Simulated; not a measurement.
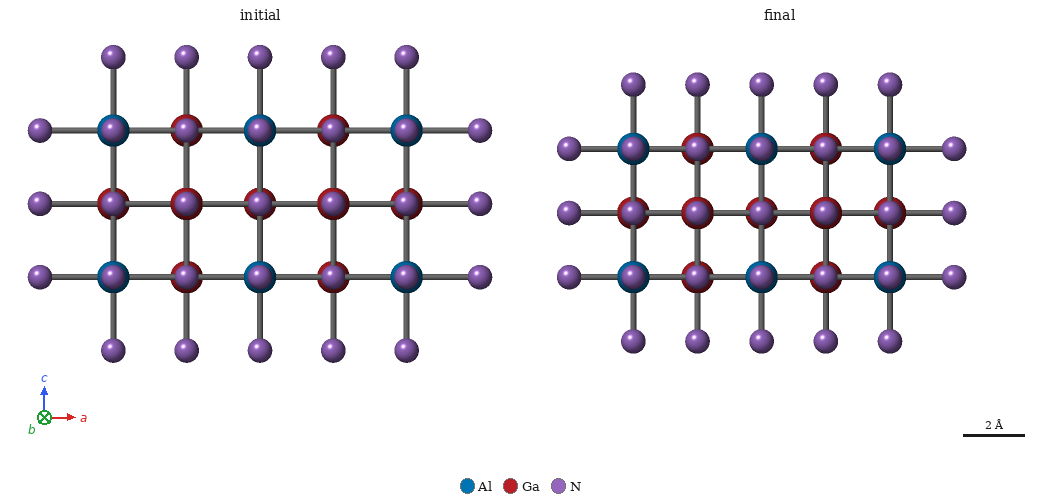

The structure of crystalline AlGa3N4 (a generated structure, set up in Pm-3m) (coarse preliminary run) before (left) and after (right) a relaxation, at one scale.

The picture is a ball-and-stick view of the cell of the calculation, repeated 2 × 1 × 1 with one cell outlined, seen along the b axis.

Computed with an electronic-structure code, DFT PBE, scalar-relativistic, plane waves, PAW.

Input
```yaml
crystal:
  lattice:
    - [4.82611917, 0.0, 0.0]
    - [0.0, 4.82611917, 0.0]
    - [0.0, 0.0, 4.82611917]
  atoms:
    - { symbol: Al, position: [0.0, 0.0, 0.0] }
    - { symbol: Ga, position: [0.5, 0.0, 0.5] }
    - { symbol: Ga, position: [0.5, 0.5, 0.0] }
    - { symbol: Ga, position: [0.0, 0.5, 0.5] }
    - { symbol: "N", position: [0.0, 0.5, 0.0] }
    - { symbol: "N", position: [0.5, 0.5, 0.5] }
    - { symbol: "N", position: [0.0, 0.0, 0.5] }
    - { symbol: "N", position: [0.5, 0.0, 0.0] }
basis:
  ecutwfc: 420
kpoints:
  mp_grid: { grid: [4, 4, 4] }
hamiltonian:
  xc: pbe
scf:
  occupations: { method: gaussian, width: 0.1 }
  lower_state_search: "off"
output:
  forces: true
  stress: true
  eigenvalues: true
relax:
  adjacent_minimum: "off"
  f_tol: 0.04
  max_steps: 70
  cell: { stress_tol: 0.4 }
```

Run as
```bash
dft run input.yaml --threads 1 --pin off --max-ram 2560MiB --backend cpu --events-out ev --progress --plain --runs-dir out
```

### Describe what moved and what it gained.

The energy falls by 726 meV per atom in 5 accepted moves (7 points after the start). All forces vanish by symmetry, so only the cell relaxes. The pressure goes from −34.13 to 0.00 GPa. The SCF was repeated twice at an unchanged geometry on a basis and grid sized afresh for the cell, which shifted the energy by 3.6 meV per atom at most. No atom moves by more than 0.005 Å relative to the cell. The volume changes by −33.0 %, with a = b = c 4.826 → 4.223 Å (−12.5 %). Among the contacts that change: Ga2–N6 2.413 → 2.111 Å, Al1–N5 2.413 → 2.111 Å. The space group stays Pm-3m (No. 221).

Time and hardware: a run of the PBE cell relaxation behind this (8 atoms in its input) took 35 s of wall time on one thread of Intel Xeon Platinum 8259CL (Skylake/Cascade Lake), with a peak memory of 0.45 GiB. The host was shared, so the time is rough. The program was a development build.
